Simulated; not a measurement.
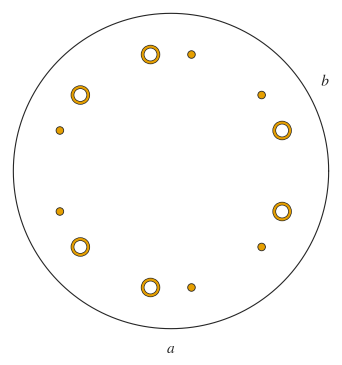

Stereographic projection: filled dots lie in the upper hemisphere, open rings in the lower. The c axis points at the viewer. The poles are all faces of one general form. Computed from the symmetry operations of a computed or model structure of composition LiScS2, which need not be its known form.

**Name the crystal class.**

-3m (D3d), order 12, trigonal system: one threefold axis, three twofold axes, three mirror planes, an inversion centre.

**Can such a crystal be piezoelectric, pyroelectric or chiral?**

It is centrosymmetric, so neither piezoelectric nor pyroelectric; it is not chiral.

Run time: the PBE single point behind this (4 atoms in its input) needed 20 s on 2 threads (processor not recorded). The program was a development build.
